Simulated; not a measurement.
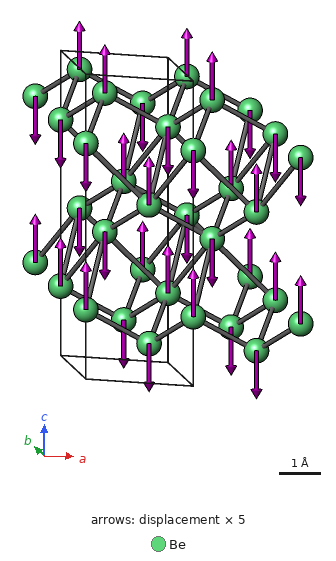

This is a relaxation of a crystal of Be (built on the grey arsenic (A7)_166 type) (coarse preliminary run). The starting structure is drawn; purple arrows show the displacements (the part carried along by the change of the cell is left out), 5 times their true length.

Style: ball-and-stick. Shown: the conventional cell (3 times the calculation's cell), repeated 2 × 2 × 1 with one cell outlined, slightly off an axis. Lengths and directions refer to the drawn axes.

Case: grey arsenic (A7) type (R-3m, No. 166).

Computed with DFT PBE, scalar-relativistic, plane waves, PAW. Set-up: plane-wave cutoff 420 eV; k-point mesh 9 × 9 × 9; occupations gaussian; smearing width 0.1 eV; no spin polarisation; cell and atoms relaxed; force threshold 0.04 eV/Å; at most 70 steps.

### What did the optimiser do to the structure, and how much energy did it gain?

The largest moves relative to the cell, 0.25 Å, are those of Be atoms. Cell: a = b 2.744 → 2.237 Å (−18.5 %), c 7.633 → 10.906 Å (+42.9 %). Volume −5.0 %. Near-neighbour distances that change, for instance: Be–Be 2.744 → 2.237 Å, Be–Be 1.837 → 2.230 Å, Be–Be 2.262 → 2.230 Å. Among the angles between lasting bonds that change: Be–Be–Be 96.7° → 60.2°, Be–Be–Be 93.4° → 119.8°, Be–Be–Be 164.8° → 180.0°. The space group, which depends on the tolerance, stays R-3m (No. 166). Over 12 accepted moves (14 points after the start) the energy falls by 1310 meV per atom. Largest force component: 3.8 eV/Å at the start, 0.0012 eV/Å at the end. Pressure: 30.93 GPa at the start and 0.02 GPa at the end. At 2 points the geometry stayed and the basis and grid were re-selected for the new cell (energy shift of 7.7 meV per atom at most each time).

The PBE cell relaxation behind this (2 atoms in its input) took 15 s on one thread (processor not recorded). The program was a development build.
